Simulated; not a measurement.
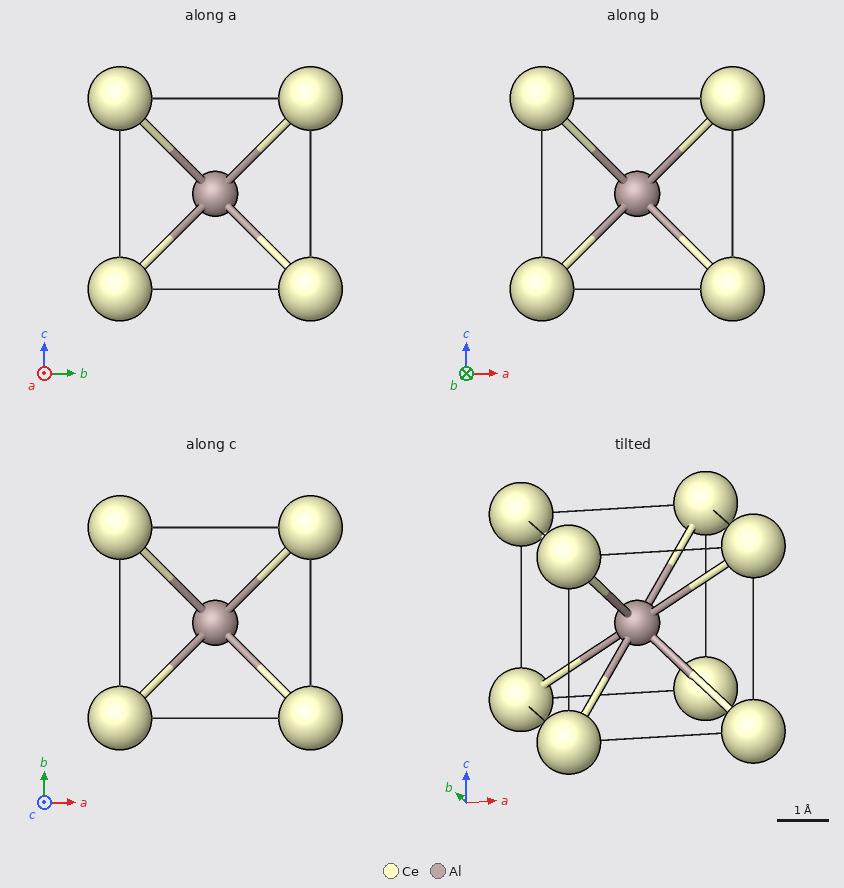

Figure: ball-and-stick view along the a axis, along the b axis, along the c axis and slightly off an axis. Thin lines show the conventional unit cell, with boundary atoms drawn in all their periodic places.

Lattice parameters: a = 3.7405 Å, b = 3.7405 Å, c = 3.7405 Å, α = 90.000°, β = 90.000°, γ = 90.000°.

Set out the cell and atoms as a CIF in P1 with every atom of the cell.

Answer.
```cif
data_structure
_symmetry_space_group_name_H-M 'P 1'
_symmetry_Int_Tables_number 1
_cell_length_a 3.7405
_cell_length_b 3.7405
_cell_length_c 3.7405
_cell_angle_alpha 90.000
_cell_angle_beta 90.000
_cell_angle_gamma 90.000
_cell_volume 52.33
loop_
_atom_site_label
_atom_site_type_symbol
_atom_site_fract_x
_atom_site_fract_y
_atom_site_fract_z
_atom_site_occupancy
Ce1 Ce 0.0000 0.0000 0.0000 1
Al1 Al 0.5000 0.5000 0.5000 1
```

The cell started as a structure type filled with these elements by a generator (whether the compound takes this form wasn't checked). The cell was then strained or its atoms displaced on purpose. The program was used for an electronic-structure calculation on it.

The PBE+U single point behind this (2 atoms in its input) took 5.6 s on 2 threads of Arm Neoverse V1, with a peak memory of 0.38 GiB. Launch command: `dft run input.yaml --threads 2 --pin off --max-ram 2662MiB --backend cpu --events-out ev --progress --plain --runs-dir out`. The host was shared, so the time is rough. The program was a development build.
